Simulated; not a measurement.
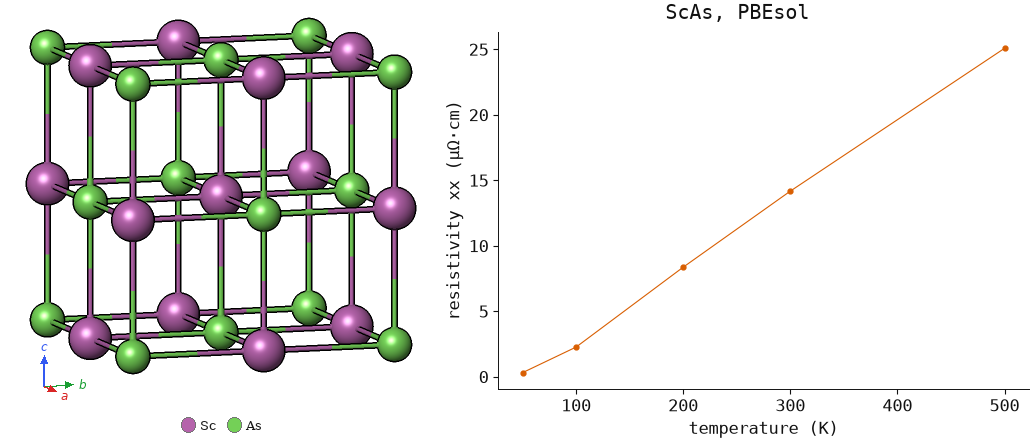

Computed with an electronic-structure code: plane-wave density functional theory, PAW datasets, Methfessel-Paxton smearing 0.2 eV: resistivity and Hall coefficient from the Boltzmann equation with scattering by harmonic phonons alone, displaced supercell. Level: PBEsol, no spin polarisation.

- PAW set: soft_2
- wave cutoff: 420 eV
- k mesh: 12×12×12
- supercell: (2, 2, 2)
- fine mesh: 24×24×24

Cell as given: a = 3.825 Å, b = 3.825 Å, c = 3.825 Å, α = 60.00°, β = 60.00°, γ = 60.00°; 2 atoms.

**Figure.** Resistivity xx against temperature for ScAs, space group Fm-3m (No. 225) (cell built by us, not taken from a database). The conventional cell is drawn beside the plot.

The resistivity zz equals the resistivity xx.

The resistivity xx rises from 0.3 μΩ·cm at temperature 50 K to 25.1 μΩ·cm at 500 K. The transport lambda xx is 0.127. The transport lambda zz is 0.127. The plasma energy xx is 3.13 eV. The plasma energy zz is 3.13 eV.

Limits of the calculation: not converged in the fine mesh; small supercell, couplings not converged in it.

The PBEsol phonon run behind this needed 63 s of wall time on 8 threads of Arm Neoverse V1, with a peak memory of 2.5 GiB. Launch command: `dft run input.yaml --threads 8 --pin off --max-ram 15360MiB --backend cpu --events-out ev --progress --plain --runs-dir out`. The host was shared with other jobs. The program was a development build.
